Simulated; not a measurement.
System: SiC.

Calculation: relaxed lattice of one prototype by several density functionals, zero stress, symmetry kept, spin-unpolarised plane waves.

| setting | value |
| --- | --- |
| prototype | wurtzite |
| atoms in cell | 4 |
| periodic directions | 3 |

What does the calculation give for the volume per atom by functional? The cases: PBE; LDA; HSE06; r2SCAN; PBEsol.

The least value, 10.144 Å³, is that of LDA, and the largest, 10.502 Å³, that of PBE.

```csv
functional,volume per atom (Å³),lattice constant a (Å),lattice constant c (Å)
PBE,10.502,3.092,5.074
LDA,10.144,3.056,5.016
HSE06,10.284,3.071,5.036
r2SCAN,10.337,3.075,5.048
PBEsol,10.341,3.076,5.048
```

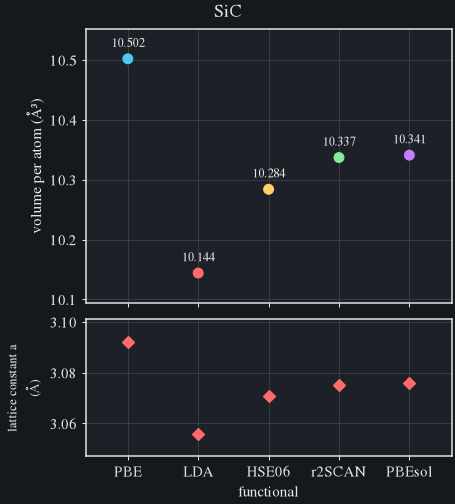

Run times: 5 timed runs behind this (inputs of 4 atoms) took 2.4 to 26 s of wall time each (median 6.7 s), on 4 threads of Arm Neoverse V2. The hosts were shared, so the times are rough. The program was a development build.
